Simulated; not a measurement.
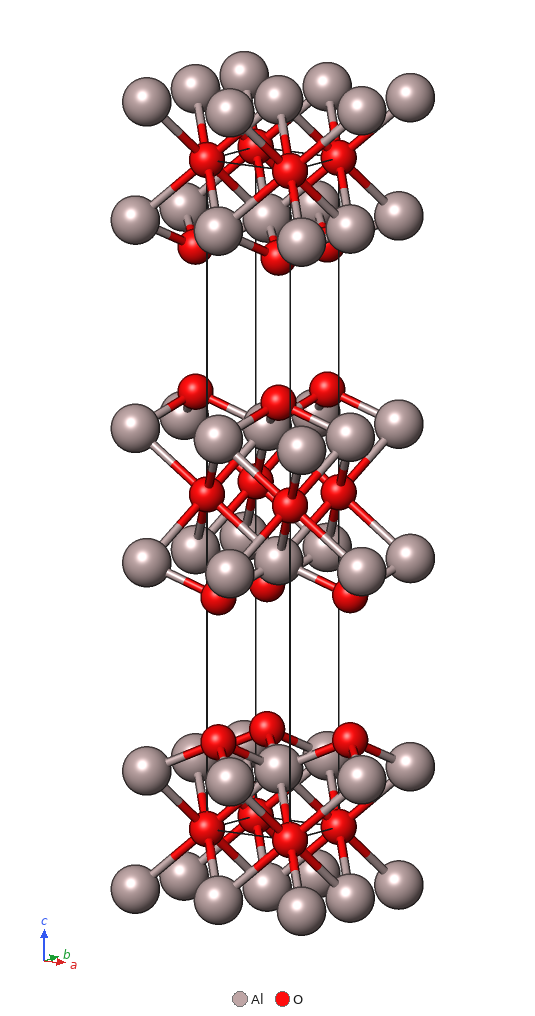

Drawn in the ball-and-stick manner and seen slightly off an axis. The edges of the simulation cell are marked. Outside the box, the atoms bonded to those within are drawn.

```yaml
crystal:
  lattice:
    - [2.87094, 0.00000, 0.00000]
    - [-1.43547, 2.48630, 0.00000]
    - [0.00000, 0.00000, 14.49831]
  atoms:
    - { symbol: Al, position: [0.66667, 0.33333, 0.09437] }
    - { symbol: Al, position: [0.33333, 0.66667, 0.90563] }
    - { symbol: Al, position: [0.33333, 0.66667, 0.59437] }
    - { symbol: Al, position: [0.66667, 0.33333, 0.40563] }
    - { symbol: O, position: [0.00000, 0.00000, 0.00000] }
    - { symbol: O, position: [0.33333, 0.66667, 0.14158] }
    - { symbol: O, position: [0.66667, 0.33333, 0.85842] }
    - { symbol: O, position: [0.00000, 0.00000, 0.50000] }
    - { symbol: O, position: [0.66667, 0.33333, 0.64158] }
    - { symbol: O, position: [0.33333, 0.66667, 0.35842] }
```

Setup: DFT PBE+D3(BJ), scalar-relativistic, plane waves, PAW; plane waves up to 420 eV, a 9×9×2 sampling of the Brillouin zone, Gaussian smearing of 0.02 eV, no spin polarisation.

Predict the Bader charges.

Answer. Al +2.54 e; O -1.73 to -1.67 e.

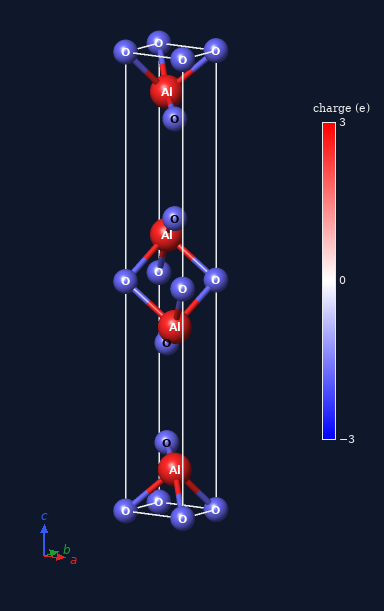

The atoms coloured by those charges.

Source of the structure: a structure type filled with these elements by a generator (whether the compound takes this form wasn't checked). Earlier steps of the study may have refined or changed the cell and positions. A calculation with the program used it as input.

Time and hardware: the PBE+D3(BJ) single point behind this (10 atoms in its input) needed 55 s (wall time) on one thread of AMD EPYC 9R45 (Zen 5), with a peak memory of 0.61 GiB. Launch command: `dft run input.yaml --threads 1 --pin off --max-ram 2048MiB --backend cpu --events-out ev --progress --plain --runs-dir out`. The host was shared, and the program was a development build.
